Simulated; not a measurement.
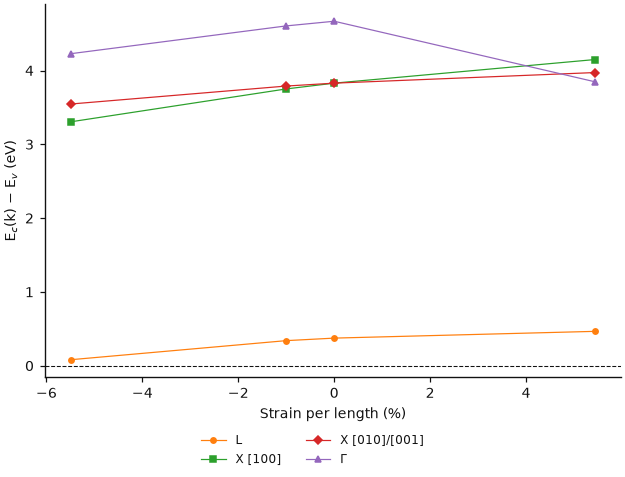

Lowest conduction level at each named k point, counted from the valence-band top at L.

System: rocksalt PbSe, space group Fm-3m (No. 225), 2 atoms in the primitive cell, relaxed with r2SCAN; unstrained, cubic a = 6.177 Å. The cell is strained along x with the other two lengths held; symmetry fixes the atoms. Points keep the names of the unstrained cell; those that the strain makes unlike carry their directions on the cubic axes x, y, z. Method: PBE, built-in PAW set, no spin polarisation, no spin-orbit coupling, 8×8×8 k mesh, 420 eV cutoff, Fermi-Dirac smearing of 0.02 eV.

**How does the strain split the X points of the conduction band?**

Unstrained, the X points are equivalent. At −5.49 % the lowest conduction level is 3.31 eV at X [100] and 3.55 eV at X [010]/[001] above the valence top, a splitting of 0.24 eV, or 44 meV for each 1 % of strain on average.

**Which of these conduction levels is lowest, and does that change?**

The lowest is the one at L, over the whole range, so among these points the gap stays direct.

The values:
```csv
strain,L (eV),X [100] (eV),X [010]/[001] (eV),Γ (eV)
−5.49 %,0.08,3.31,3.55,4.23
−1 %,0.34,3.75,3.79,4.61
0 %,0.37,3.83,3.83,4.67
+5.43 %,0.47,4.15,3.97,3.85
```

Spin-orbit coupling is left out, which matters for Pb and Se and can close so small a gap.

Cost: 4 timed runs behind this (PBE single point; inputs of 2 atoms) took 1.3 to 5.1 s of wall time each, on 2 to 4 threads of Arm Neoverse V1 (where recorded). Launch command of the longest: `dft run input.yaml --threads 2 --pin off --max-ram 2211MiB --backend cpu --events-out ev --progress --plain --runs-dir out`. Some hosts were shared, so the times are rough. The program was a development build.
